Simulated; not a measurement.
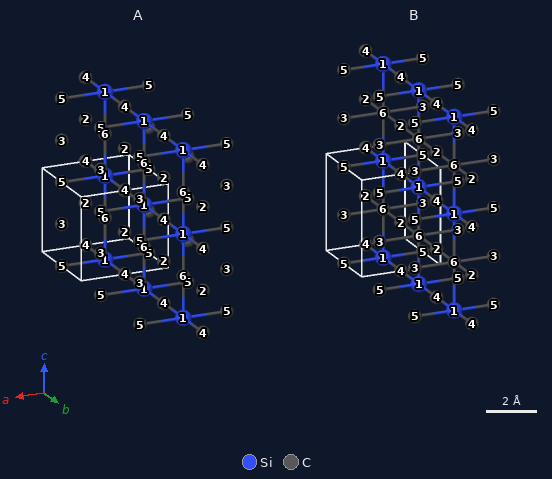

Two geometries of solid SiC5 (a generated structure, set up in P4/mmm) (coarse preliminary run), drawn at one scale. One is the start of a relaxation, the other its converged end. Style: ball-and-stick. Shown: the cell of the calculation, repeated 1 × 3 × 2 with one cell outlined, from a free direction.

These are results of DFT PBE, scalar-relativistic, plane waves, PAW, not measurements. Set-up: plane-wave cutoff 420 eV; k-point mesh 6 × 6 × 4; occupations gaussian; smearing width 0.1 eV; no spin polarisation; cell and atoms relaxed; force threshold 0.04 eV/Å; at most 70 steps.

Which geometry has the lower energy?

Structure A is the relaxed one. No atom moves by more than 0.005 Å relative to the cell. The volume changes by +5.4 %, with a = b 3.475 → 3.834 Å (+10.3 %), c 4.136 → 3.582 Å (−13.4 %). Some distances before and after: Si1–C6 2.068 → 1.791 Å, C2–C6 1.738 → 1.917 Å, Si1–C4 1.738 → 1.917 Å. The space group stays P4/mmm (No. 123). The energy falls by 240 meV per atom in 8 accepted moves (10 points after the start). All forces vanish by symmetry, so only the cell relaxes. Pressure: 15.58 GPa at the start and −0.12 GPa at the end. The SCF was repeated twice at an unchanged geometry on a basis and grid sized afresh for the cell, which shifted the energy by 8.7 meV per atom at most.

Limits of the set-up: the k-point mesh may be coarse for a cell with partly filled bands.

Run time: the PBE cell relaxation behind this (6 atoms in its input) took 30 s on one thread of Intel Xeon at 2.7 GHz, with a peak memory of 0.35 GiB. Launch command: `dft run input.yaml --threads 1 --pin off --max-ram 2560MiB --backend cpu --events-out ev --progress --plain --runs-dir out`. The host was shared, so the time is rough. The program was a development build.
